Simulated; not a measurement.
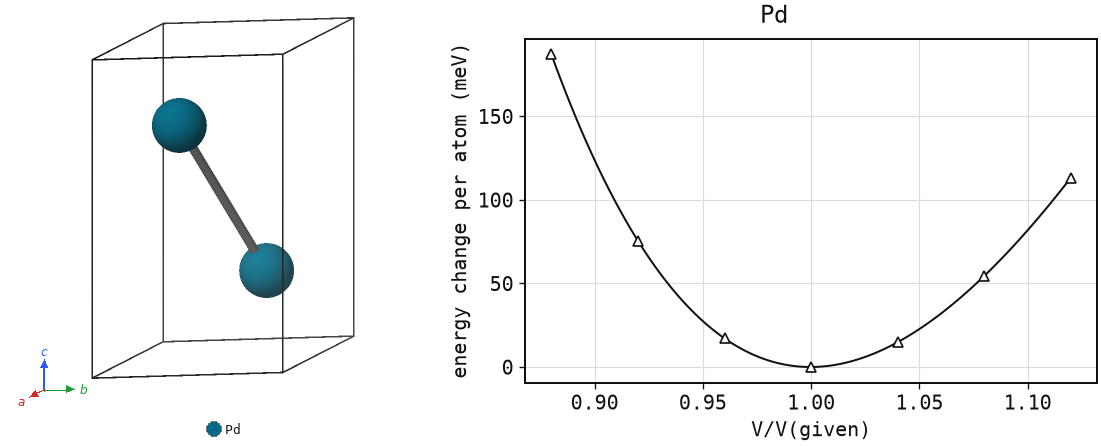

The figure shows the energy change per atom against V/V(given) for Pd, space group P6_3/mmc (No. 194). The conventional cell is drawn beside the plot.

Cell as given: a = 2.690 Å, b = 2.690 Å, c = 4.534 Å, α = 90.00°, β = 90.00°, γ = 120.00°; 2 atoms.

Computed with an electronic-structure code: plane-wave DFT, scalar-relativistic PAW made under PBE with cores redone for the functional, no dispersion; the given relaxed cell is scaled uniformly, energy at zero smearing counts from the unscaled cell, pressure at the given Fermi-Dirac smearing is positive in compression. Level: LDA, spin-polarised. The state reached is without moments.

```csv
setting,value
wave cutoff,420 eV
smearing width,0.05 eV
k mesh,15×15×8
```

V(given) is 14.21 Å³/atom.

Question: What equilibrium volume and bulk modulus follow from the curve?

Answer: A third-order Birch–Murnaghan fit gives V0 = 14.21 Å³/atom, B0 = 225 GPa and B′ = 5.4.

Note: search for a lower magnetic state is off.

Run times: 7 timed runs behind this (inputs of 2 atoms) needed 9.7 to 15 s of wall time each (median 11 s), on 2 threads (processor not recorded). The program was a development build.
